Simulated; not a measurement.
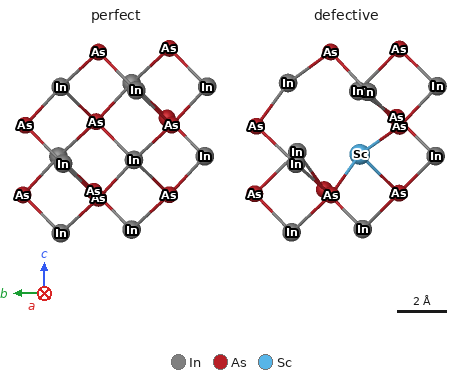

Left: perfect InAs. Right: the same region with a pair of point defects, after relaxing the atoms in a supercell of 64 sites. The picture is a ball-and-stick view of the atoms within 4.6 Å of one point, seen from a free direction.

These are results of an electronic-structure code, DFT, PBEsol, PAW, plane waves, not measurements. Set-up: plane-wave cutoff 420 eV; k-point mesh 1 × 1 × 1; mesh shifted by (0.25, 0.25, 0.25); collinear spin. Fermi-Dirac smearing of 0.01 eV. The axes drawn are those of the host's conventional cell.

**What kind of defect was made?**

An indium atom is replaced by scandium and an arsenic atom is taken out (a vacancy), the two sites 2.6 Å apart.

The charge state of the cell is 0.

**How does the lattice respond?**

In the host the In atom has 4 As at 2.64 Å; the Sc atom ends with 3 As at 2.62 to 2.68 Å. Around the empty As site the host had 4 In at 2.64 Å; after relaxation the nearest atoms are 2 In at 2.13 to 2.14 Å, 1 Sc at 2.18 Å. Of the host's atoms, an indium atom moves furthest from its site, by 0.52 Å. The Sc atom itself moves about 0.48 Å from where it was put, the exact value depending on how a shift of the host is counted. The cell's net moment is 1.00 μB.

Timing: the PBEsol relaxation behind this (63 atoms in its input) took 24 s of wall time on one NVIDIA GB200 GPU, with 8 threads of Arm Neoverse V2. Launch command: `dft run in.yaml --threads 8 --pin off --max-ram 118750MiB --runs-dir r --events-out ev --progress --plain --backend cuda --devices 0, --max-vram 170GiB`. The machine was shared with other jobs. The program was a development build.
